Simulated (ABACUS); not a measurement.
# Ge (I4/mmm) in ABACUS: a series of runs

The runs below take Ge through single point, with LDA, PBE, PBEsol.

Program: ABACUS 3.10.1. These are calculated values, not measurements. Logs are shortened: lines on timing, memory, paths and dates and some standing lists are left out, and cuts for length are marked.

## 1. The crystal as given

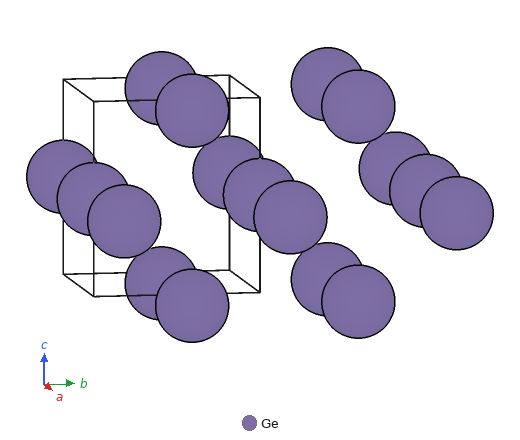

The structure, seen slightly off an axis (germanium purple).

The cell was built by a generator and needn't be a form met in nature.

## 2. Single point, LDA

INPUT

```
INPUT_PARAMETERS
suffix              Ge
calculation         scf
basis_type          pw
pseudo_dir          ./
symmetry            1
dft_functional      pz
ecutwfc             79
pseudo_rcut         7
nspin               1
nbands              11
ks_solver           dav
smearing_method     fd
smearing_sigma      0.00367493
scf_thr             1e-08
scf_nmax            100
mixing_type         broyden
mixing_beta         0.7
cal_force           1
cal_stress          1
kpar                4
```

STRU

```
ATOMIC_SPECIES
Ge 72.6300 Ge_ONCV_PBE-1.2.upf

LATTICE_CONSTANT
1.8897261246

LATTICE_VECTORS
-1.6084200000 1.6084200000 1.8731800000
1.6084200000 -1.6084200000 1.8731800000
1.6084200000 1.6084200000 -1.8731800000

ATOMIC_POSITIONS
Direct

Ge
0.0
1
0.5000000000 0.5000000000 0.0000000000 1 1 1
```

KPT

```
K_POINTS
0
Gamma
12 12 12 0 0 0
```

Potentials or basis: SG15 ONCV 1.2 PBE, plane waves.

Run with:

```console
$ OMP_NUM_THREADS=1 mpirun -np 4 abacus > log
```

running log:

```text
ABACUS v3.10.1

               Atomic-orbital Based Ab-initio Computation at UStc

 ------------------------------------------------------------------------------------

 READING GENERAL INFORMATION
                           global_out_dir = OUT.Ge/
                           global_in_card = INPUT
                               pseudo_dir = ./
                              orbital_dir =
                                    DSIZE = 4
                                    GSIZE = 1

 READING UNITCELL INFORMATION
                                    ntype = 1
                  lattice constant (Bohr) = 1.88973
              lattice constant (Angstrom) = 1

 READING ATOM TYPE 1
                               atom label = Ge
                      L=0, number of zeta = 1
                      L=1, number of zeta = 1
                      L=2, number of zeta = 1
             number of atom for this type = 1

                        TOTAL ATOM NUMBER = 1
DIRECT COORDINATES
    atom                   x                   y                   z     mag                  vx                  vy                  vz
taud_Ge1            0.5000000000        0.5000000000        0.0000000000  0.0000        0.0000000000        0.0000000000        0.0000000000

                          Volume (Bohr^3) = 130.808
                             Volume (A^3) = 19.3838

 Lattice vectors: (Cartesian coordinate: in unit of a_0)
             -1.60842            +1.60842            +1.87318
             +1.60842            -1.60842            +1.87318
             +1.60842            +1.60842            -1.87318
 Reciprocal vectors: (Cartesian coordinate: in unit of 2 pi/a_0)
                   +0           +0.310864           +0.266926
            +0.310864                  +0           +0.266926
            +0.310864           +0.310864                  +0
 The esolver type has been set to : ksdft_pw

                PAO radial cut off (Bohr) = 7

 Read in pseudopotential file is Ge_ONCV_PBE-1.2.upf
                     pseudopotential type = NC
          exchange-correlation functional = PBE
                 nonlocal core correction = 0
                        valence electrons = 14
                                     lmax = 2
                           number of zeta = 0
                     number of projectors = 6
                           L of projector = 0
                           L of projector = 0
                           L of projector = 1
                           L of projector = 1
                           L of projector = 2
                           L of projector = 2
 XC functional updated to : pz
          exchange-correlation functional = PZ
     initial pseudo atomic orbital number = 0

 SETUP THE ELECTRONS NUMBER
            electron number of element Ge = 14
      total electron number of element Ge = 14
            AUTOSET number of electrons:  = 14
                           occupied bands = 7
                                   NBANDS = 11
                                   NLOCAL = 9

%%%%%%%%%%%%%%%%%%%%%%%%%%%%%%%%%%%%%%%%%%%%%%%%%%%%%%%%%%%%%%%%%%%%%%%%%%%%%%%%%%%%%%%%%%%%%%%%%%%%%%%%%%
 Warning: the number of valence electrons in pseudopotential > 4 for Ge: [Ar] 3d10 4s2 4p2
 Pseudopotentials with additional electrons can yield (more) accurate outcomes, but may be less efficient.
 If you're confident that your chosen pseudopotential is appropriate, you can safely ignore this warning.
%%%%%%%%%%%%%%%%%%%%%%%%%%%%%%%%%%%%%%%%%%%%%%%%%%%%%%%%%%%%%%%%%%%%%%%%%%%%%%%%%%%%%%%%%%%%%%%%%%%%%%%%%%

 SETUP THE PLANE WAVE BASIS
 energy cutoff for charge/potential (unit:Ry) = 316
            fft grid for charge/potential = [ 32, 32, 32 ]
                        fft grid division = [ 1, 1, 1 ]
        big fft grid for charge/potential = [ 32, 32, 32 ]
                                     nbxx = 32768
                                     nrxx = 32768

 SETUP PLANE WAVES FOR CHARGE/POTENTIAL
                    number of plane waves = 12437
                         number of sticks = 761

 PARALLEL PW FOR CHARGE/POTENTIAL
     PROC   COLUMNS(POT)             PW
        1            761          12437
 --------------- sum -------------------
        1            761          12437
                            number of |g| = 806
                                  max |g| = 28.5692
                                  min |g| = 0

----------- Double Check Mixing Parameters Begin ------------
mixing_type: broyden
mixing_beta: 0.7
mixing_gg0: 1
mixing_gg0_min: 0.1
mixing_ndim: 8
----------- Double Check Mixing Parameters End ------------

 LATTICE VECTORS: (CARTESIAN COORDINATE: IN UNIT OF A0)
             -1.60842            +1.60842            +1.87318
             +1.60842            -1.60842            +1.87318
             +1.60842            +1.60842            -1.87318
                       right hand lattice = 1
                                   NORM_A = 2.94666
                                   NORM_B = 2.94666
                                   NORM_C = 2.94666
                           ALPHA (DEGREE) = 113.835
                           BETA  (DEGREE) = 113.835
                           GAMMA (DEGREE) = 101.057

 The lattice vectors have been changed (STRU_SIMPLE.cif)

(for optimal symmetric configuration:)
                             BRAVAIS TYPE = 6
                     BRAVAIS LATTICE NAME = 06. Tetrogonal I (body-centered)
                                    ibrav = 6
                                    IBRAV = 6
                                  BRAVAIS = BODY CENTERED TETROGONAL CELL
                       LATTICE CONSTANT A = 3.21684
                                C/A RATIO = 1.16461
Original cell was already a primitive cell.
                        ROTATION MATRICES = 16
              PURE POINT GROUP OPERATIONS = 16
                   SPACE GROUP OPERATIONS = 16
                              POINT GROUP = D_4h
               POINT GROUP IN SPACE GROUP = D_4h

 SETUP K-POINTS
                                    nspin = 1
                   Input type of k points = Monkhorst-Pack(Gamma)
                                   nkstot = 1728
                       right hand lattice = 1
(for reciprocal lattice: )
                             BRAVAIS TYPE = 6
                     BRAVAIS LATTICE NAME = 06. Tetrogonal I (body-centered)
                                    ibrav = 6
                       right hand lattice = 1
(for k-lattice: )
                             BRAVAIS TYPE = 6
                     BRAVAIS LATTICE NAME = 06. Tetrogonal I (body-centered)
                                    ibrav = 6
                       right hand lattice = 1
                        ROTATION MATRICES = 16
                               nkstot_ibz = 163
K-POINTS REDUCTION ACCORDING TO SYMMETRY
     IBZ    DIRECT_X    DIRECT_Y    DIRECT_Z  WEIGHT  ibz2bz
       1  0.00000000  0.00000000  0.00000000  0.0006       0
       2 -0.08333333  0.00000000  0.08333333  0.0046       1
       3 -0.16666667  0.00000000  0.16666667  0.0046       2
       4 -0.25000000  0.00000000  0.25000000  0.0046       3
       5 -0.33333333  0.00000000  0.33333333  0.0046       4
       6 -0.41666667  0.00000000  0.41666667  0.0046       5
[... 22 lines left out ...]
      29  0.33333333  0.25000000  0.41666667  0.0093      40
      30  0.41666667  0.25000000  0.33333333  0.0093      41
[... 133 further k points ...]

                               nkstot now = 163
[... K-POINTS DIRECT COORDINATES: 163 rows ...]

           k-point number in this process = 41
       minimum distributed K point number = 40
[... stars of the k points ...]

[... K-POINTS CARTESIAN COORDINATES: 41 rows ...]

[... K-POINTS DIRECT COORDINATES: 41 rows ...]

 SETUP PLANE WAVES FOR WAVE FUNCTIONS
     energy cutoff for wavefunc (unit:Ry) = 79
              fft grid for wave functions = [ 32, 32, 32 ]
                    number of plane waves = 2275
                         number of sticks = 243

 PARALLEL PW FOR WAVE FUNCTIONS
     PROC   COLUMNS(POT)             PW
        1            243           2275
 --------------- sum -------------------
        1            243           2275

 SETUP NONLOCAL PSEUDOPOTENTIALS IN PLANE WAVE BASIS
 Ge non-local projectors:
 projector 1 L=0
 projector 2 L=0
 projector 3 L=1
 projector 4 L=1
 projector 5 L=2
 projector 6 L=2
      TOTAL NUMBER OF NONLOCAL PROJECTORS = 18

 Init Non-Local PseudoPotential table :
 Init Non-Local-Pseudopotential done.

                                     npwx = 1564

 -------------------------------------------
 SELF-CONSISTENT
 -------------------------------------------
                                 init_chg = atomic

 PW ALGORITHM --------------- ION=   1  ELEC=   1--------------------------------
 Notice: Threshold on eigenvalues was too large.
 hsover_error=0.14 > DRHO=0.0110705
 Origin diag ethr = 0.01
 New diag ethr = 7.90748e-05

 Density error is 0.0110642382755
                          Error Threshold = 7.907483766e-05
----------------------------------------------------------
     Energy           Rydberg                 eV
----------------------------------------------------------
 E_KohnSham     -141.1659765597      -1920.6616449470
 E_Harris       -142.0970833883      -1933.3300032621
 E_Fermi        0.9888071775         13.4534118376
----------------------------------------------------------

 PW ALGORITHM --------------- ION=   1  ELEC=   2--------------------------------

 Density error is 0.000115827316869
                          Error Threshold = 7.90302733967e-05
----------------------------------------------------------
     Energy           Rydberg                 eV
----------------------------------------------------------
 E_KohnSham     -141.1678848933      -1920.6876091564
 E_Harris       -141.2121291848      -1921.2895836252
 E_Fermi        0.9792324021         13.3231403346
----------------------------------------------------------
[... 15 lines left out ...]
 Density error is 5.0168385699e-08
                          Error Threshold = 7.1745438889e-08
----------------------------------------------------------
     Energy           Rydberg                 eV
----------------------------------------------------------
 E_KohnSham     -141.1679020869      -1920.6878430875
 E_Harris       -141.1676168935      -1920.6839628322
 E_Fermi        0.9780599705         13.3071885848
----------------------------------------------------------

 PW ALGORITHM --------------- ION=   1  ELEC=   5--------------------------------

 Density error is 2.33780174643e-09
                          Error Threshold = 3.58345612135e-10
----------------------------------------------------------
     Energy           Rydberg                 eV
----------------------------------------------------------
 E_KohnSham     -141.1679021016      -1920.6878432878
 E_KS(sigma->0) -141.1677613154      -1920.6859277932
 E_Harris       -141.1678739636      -1920.6874604502
 E_band         -5.5872449740        -76.0183677683
 E_one_elec     -42.0450389600       -572.0521024874
 E_Hartree      29.3659406182        399.5441195367
 E_xc           -16.9787729743       -231.0080574992
 E_Ewald        -111.5097492131      -1517.1679718487
 E_entropy(-TS) -0.0002815724        -0.0038309892
 E_descf        0.0000000000         0.0000000000
 E_exx          0.0000000000         0.0000000000
 E_Fermi        0.9780855706         13.3075368920
----------------------------------------------------------

 charge density convergence is achieved
 final etot is -1920.6878433 eV
 EFERMI = 13.307536892 eV

 STATE ENERGY(eV) AND OCCUPATIONS    NSPIN == 1
 1/41 kpoint (Cartesian) = 0.0000 0.0000 0.0000 (1563 pws)
       1       -10.8293     0.00115741
       2       -10.8293     0.00115741
       3       -10.8082     0.00115741
       4       -10.7706     0.00115741
       5       -10.7314     0.00115741
       6       0.285046     0.00115741
       7        21.7231    9.26648e-77
       8        22.0074    3.14521e-79
       9        22.0074    3.14521e-79
      10        27.0406        0.00000
      11        27.0406        0.00000

 2/41 kpoint (Cartesian) = 0.025905 0.0000 -0.022244 (1546 pws)
       1       -10.8265     0.00925926
       2       -10.8262     0.00925926
       3       -10.8052     0.00925926
       4       -10.7709     0.00925926
       5       -10.7330     0.00925926
       6       0.457276     0.00925926
       7        20.3985    2.37224e-64
       8        21.5291    3.58637e-74
       9        21.7487    4.44178e-76
      10        26.6089        0.00000
      11        27.3080        0.00000
[... 40 lines left out ...]
 6/41 kpoint (Cartesian) = 0.12953 0.0000 -0.11122 (1549 pws)
       1       -10.8420     0.00925926
       2       -10.8171     0.00925926
       3       -10.7702     0.00925926
       4       -10.7354     0.00925926
       5       -10.7087     0.00925926
       6        4.45019     0.00925926
       7        9.31572     0.00925926
       8        18.4215    3.52621e-47
       9        20.5996    4.25030e-66
      10        23.8109        0.00000
      11        24.1495        0.00000

[... levels at 35 further k points ...]

------------------------------------------------------------------------------------------
 TOTAL-FORCE (eV/Angstrom)
------------------------------------------------------------------------------------------
                       Ge1         0.0000000000         0.0000000000         0.0000000000
------------------------------------------------------------------------------------------

----------------------------------------------------------------
 TOTAL-STRESS (KBAR)
----------------------------------------------------------------
       -67.0023683182        -0.0000000000        -0.0000000000
        -0.0000000000       -67.0023683182         0.0000000000
        -0.0000000000        -0.0000000000       -62.8661339590
----------------------------------------------------------------
 TOTAL-PRESSURE: -65.623624 KBAR

 --------------------------------------------
 !FINAL_ETOT_IS -1920.6878432878277181 eV
 --------------------------------------------
```

Wall time 3.7 s (4 MPI ranks of Intel Xeon 6975P-C (Granite Rapids), shared host); peak memory 0.28 GiB.

What came out:

| Property | Result |
| --- | --- |
| Free energy | -1920.6878 eV |
| Pressure | -6.6 GPa |
| Band gap on the k mesh | none (metal or under the smearing width) |

Caveat: the potentials were made for another functional, which shifts forces and pressure.

[end of part 1 of 2]
